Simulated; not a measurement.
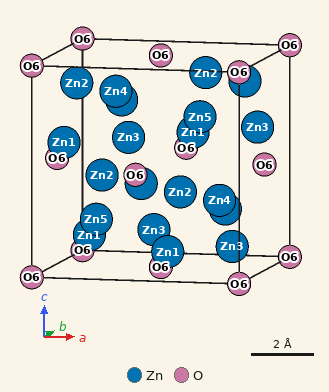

This is the input geometry for a relaxation of a crystal of Zn5O (a generated structure, set up in F-43m) (coarse preliminary run). Style: ball-and-stick. Shown: the conventional cell (4 times the calculation's cell), slightly off an axis. Lengths and directions refer to the drawn axes.

Method: DFT PBE, scalar-relativistic, plane waves, PAW.

The input:
```yaml
crystal:
  lattice:
    - [0.0, 3.45932325, 3.45932325]
    - [3.45932325, 0.0, 3.45932325]
    - [3.45932325, 3.45932325, 0.0]
  atoms:
    - { symbol: Zn, position: [0.375, 0.375, 0.875] }
    - { symbol: Zn, position: [0.375, 0.875, 0.375] }
    - { symbol: Zn, position: [0.875, 0.375, 0.375] }
    - { symbol: Zn, position: [0.375, 0.375, 0.375] }
    - { symbol: Zn, position: [0.75, 0.75, 0.75] }
    - { symbol: O, position: [0.0, 0.0, 0.0], spin: 1.0 }
basis:
  ecutwfc: 420
kpoints:
  mp_grid: { grid: [4, 4, 4] }
hamiltonian:
  xc: pbe
scf:
  occupations: { method: gaussian, width: 0.1 }
  lower_state_search: "off"
output:
  forces: true
  stress: true
  eigenvalues: true
  populations: true
magnetization:
  spin_polarized: true
relax:
  adjacent_minimum: "off"
  f_tol: 0.04
  max_steps: 70
  cell: { stress_tol: 0.4 }
```

Run as
```bash
dft run input.yaml --threads 1 --pin off --max-ram 2560MiB --backend cpu --events-out ev --progress --plain --runs-dir out
```

### Predict the outcome.

No atom moves by more than 0.005 Å relative to the cell. The volume changes by +8.8 %, with a = b = c 6.919 → 7.115 Å (+2.8 %). The space group stays F-43m (No. 216). Over 3 accepted moves (5 points after the start) the energy falls by 25.8 meV per atom. The largest force component goes from 0.023 to 0.00016 eV/Å. The pressure goes from 7.39 to 0.05 GPa. At 2 points the geometry stayed and the basis and grid were re-selected for the new cell (energy shift of 2.2 meV per atom at most each time). Cost: 68 s on 1 thread of Intel(R) Xeon(R) Processor @ 2.50GHz (Skylake/Cascade Lake), on a shared host, peak memory 0.4 GiB.

Step by step:

| step | E − E(0), meV/atom | largest force component, eV/Å | pressure, GPa | volume, Å³/atom | note |
| --- | --- | --- | --- | --- | --- |
| 0 | 0.00 | 0.0229 | 7.39 | 13.799 |  |
| 1 | -19.86 | 0.0122 | 2.76 | 14.475 |  |
| 2 | -23.35 | 0.0025 | 0.38 | 14.910 |  |
| 3 | -25.60 | 0.0023 | 0.52 | 14.910 | same geometry, new basis |
| 4 | -25.62 | 0.0002 | 0.05 | 15.009 |  |
| 5 | -25.82 | 0.0002 | 0.05 | 15.009 | same geometry, new basis |

Final geometry:

```
CELL_PARAMETERS angstrom
0.00000 3.55763 3.55763
3.55763 0.00000 3.55763
3.55763 3.55763 0.00000
ATOMIC_POSITIONS crystal
Zn 0.37491 0.37491 0.87528
Zn 0.37491 0.87528 0.37491
Zn 0.87528 0.37491 0.37491
Zn 0.37491 0.37491 0.37491
Zn 0.75000 0.75000 0.75000
O 0.00000 0.00000 0.00000
```

After the run, drawn alike:

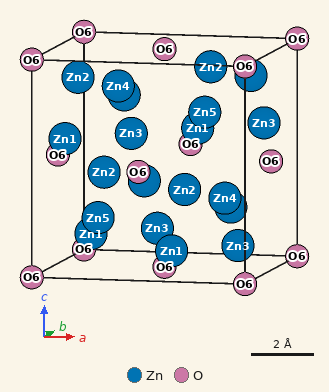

Limits of the set-up: without a dispersion correction the spacing of layers or molecules that only dispersion holds together is unreliable.
